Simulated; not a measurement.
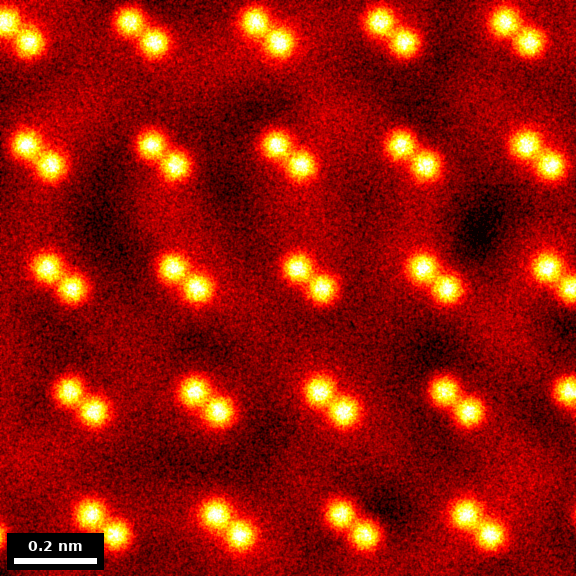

Z-contrast image of Ca (P6_3/mmc, No. 194). Simulation: incoherent imaging, intensity Z^1.7 per atom, probe width 0.50 Å, thin sample. The probe carries 25 % of its weight in a tail 2.5 times as wide. The display is stretched by a gamma of 0.65; percentages refer to the linear signal. Shot noise and the speckle of an amorphous layer were added. Structure: the geometry relaxed at fixed volume with the program, DFT PBE, spin-orbit coupling, plane waves, PAW; the starting structure was generated, so it need not be a known form of this composition.

```cif
data_structure
_symmetry_space_group_name_H-M 'P6_3/mmc'
_symmetry_Int_Tables_number 194
_cell_length_a 3.9097
_cell_length_b 3.9097
_cell_length_c 6.3996
_cell_angle_alpha 90.000
_cell_angle_beta 90.000
_cell_angle_gamma 120.000
_cell_volume 84.72
loop_
_atom_site_label
_atom_site_type_symbol
_atom_site_symmetry_multiplicity
_atom_site_Wyckoff_symbol
_atom_site_fract_x
_atom_site_fract_y
_atom_site_fract_z
_atom_site_occupancy
Ca1 Ca 2 d 0.33333 0.66667 0.75000 1
```

Q: Which beam direction gives this image, [101], [211], [310] or [001]? (Directions equivalent by symmetry count as one.)

A: [211]. The projected cells are 3.34 × 3.77 Å, 116° for [101]; 3.04 × 3.04 Å, 100° for [211]; 1.28 × 6.40 Å, 90° for [310]; 3.91 × 3.91 Å, 120° for [001], and the image repeats as the [211] one does.

Time and hardware: the PBE fixed-volume relaxation with spin-orbit coupling behind this (2 atoms in its input) took 23 s on 4 threads (processor not recorded). The program was a development build.
